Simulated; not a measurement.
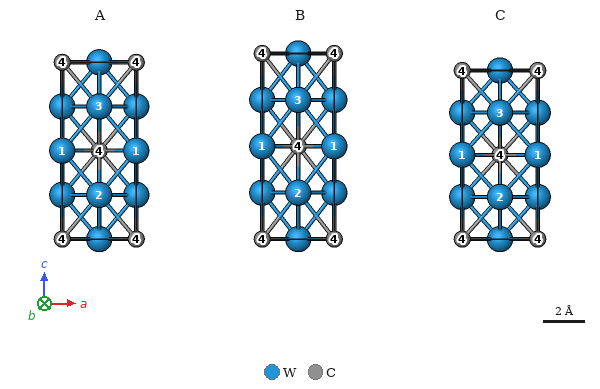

3 geometries from one relaxation of a crystal of W3C (built on the TiAl3 (D0_22)_139 type), in shuffled order. Style: ball-and-stick. Shown: the conventional cell (2 times the calculation's cell), along the b axis. Lengths and directions refer to the drawn axes.

Case: TiAl3 (D0_22) type (I4/mmm, No. 139).

Theory: DFT PBE, scalar-relativistic, plane waves, PAW. (plane-wave cutoff 420 eV; k-point mesh 18 × 18 × 18; occupations gaussian; smearing width 0.1 eV; no spin polarisation; cell and atoms relaxed; force threshold 0.01 eV/Å; at most 80 steps)

Q: Order the frames from highest to lowest energy.

A: C, A, B. They are steps 0, 1, 7, at +100 meV per atom, +39.6 meV per atom relative to the last. No atom moves by more than 0.005 Å relative to the cell. The drawn cell changes as follows: a = b 3.684 → 3.516 Å (−4.6 %), c 8.229 → 9.060 Å (+10.1 %); the volume changes by +0.3 %. Among the contacts that change: W2–W3 2.605 → 2.486 Å, W1–C4 2.605 → 2.486 Å, W1–W2 2.761 → 2.867 Å, W2–C4 2.762 → 2.867 Å. The space group stays I4/mmm (No. 139). The energy falls by 100 meV per atom in 4 accepted moves (7 points after the start). All forces vanish by symmetry, so only the cell relaxes. Pressure: 0.09 GPa at the start and 0.01 GPa at the end. The line search rejected the trial step at point 3 of the run, counted from 0. The SCF was repeated twice at an unchanged geometry on a basis and grid sized afresh for the cell, which shifted the energy by 0.7 meV per atom at most.

The PBE cell relaxation behind this (4 atoms in its input) needed 11 min (wall time) on one thread (processor not recorded). The command was `dft run input.yaml --threads 1 --pin off --max-ram 2560MiB --backend cpu --events-out ev --progress --plain --runs-dir out`. The program was a development build.
